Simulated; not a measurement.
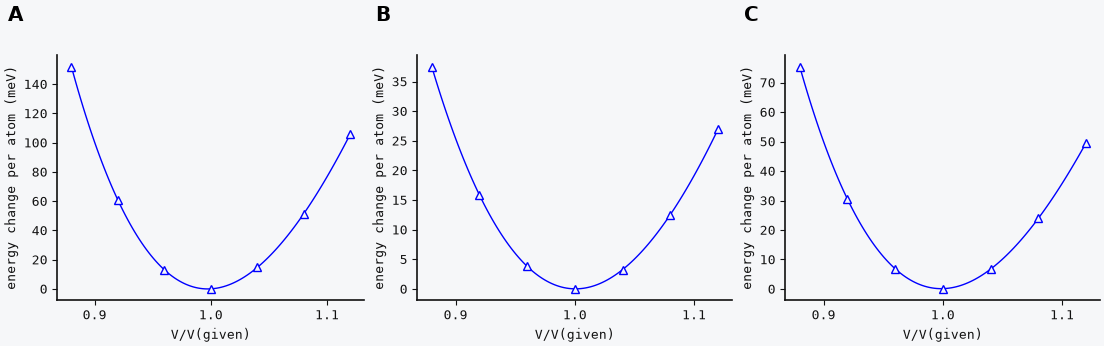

Each panel shows the energy change per atom against V/V(given) for one of these solids: B, Im-3m (No. 229), 6.2 Å³/atom; Ca, Im-3m (No. 229), 44.0 Å³/atom; Fe, P6/mmm (No. 191), 10.6 Å³/atom.

Method: plane-wave DFT, scalar-relativistic PAW made under PBE with cores redone for the functional, no dispersion; the given relaxed cell is scaled uniformly, energy at zero smearing counts from the unscaled cell, pressure at the given Fermi-Dirac smearing is positive in compression. Level: revPBE, no spin polarisation.

**Match the panels to the solids.**

A is Fe (energy change per atom from 0 meV to 152 meV, V0 10.56 Å³/atom, B0 264 GPa); B is Ca (energy change per atom from 0.00 meV to 37.51 meV, V0 43.98 Å³/atom, B0 16 GPa); C is B (energy change per atom from 0.00 meV to 75.37 meV, V0 6.225 Å³/atom, B0 215 GPa).

For Fe, limits of the calculation: held non-magnetic: a magnetic state may lie lower.

Time and hardware: 21 timed runs behind this (revPBE equation of state) took 0.47 to 4.9 s of wall time each (median 0.81 s), on 2 threads of Arm Neoverse V1 (where recorded). Some hosts were shared, so the times are rough. The program was a development build.
